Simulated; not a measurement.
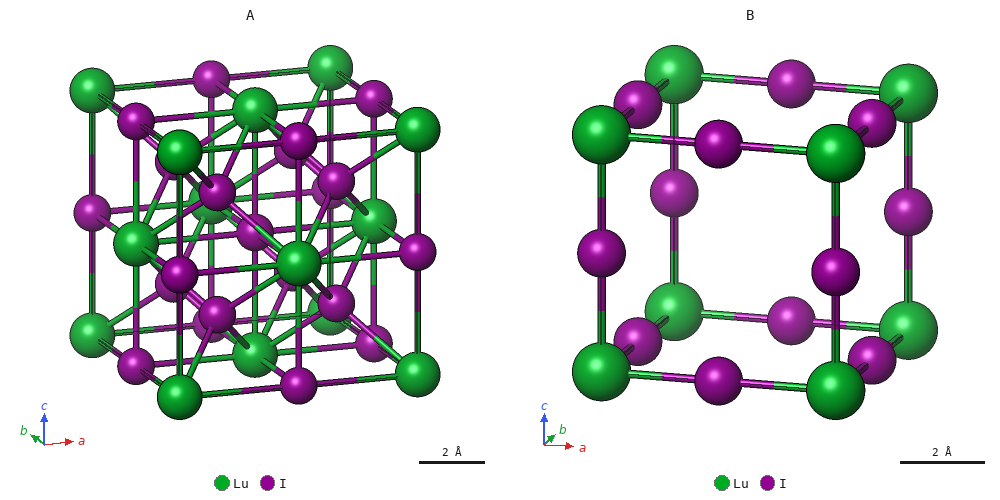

Two structures of LuI3, each relaxed to rest (conventional cells in solid outline, small ones repeated, not to one scale). Method: DFT PBEsol, scalar-relativistic, plane waves, PAW, without spin polarisation.

> What are the two structures?

A: D0₃ (BiF₃ or Fe₃Al type), Fm-3m. B: ReO₃ type, Pm-3m.

> Which is the more stable form at this level of theory?

B is lower, by 518 meV/atom at this level of theory (energies at zero smearing). Volumes: A 29.9, B 49.9 Å³/atom.

One or both may be structure types tried for this composition rather than known phases.

Run times: of two timed runs behind this (PBEsol elastic-constant; inputs of 4 atoms), the shorter took 70 s of wall time and the longer 72 s, on 4 threads (processor not recorded). The program was a development build.
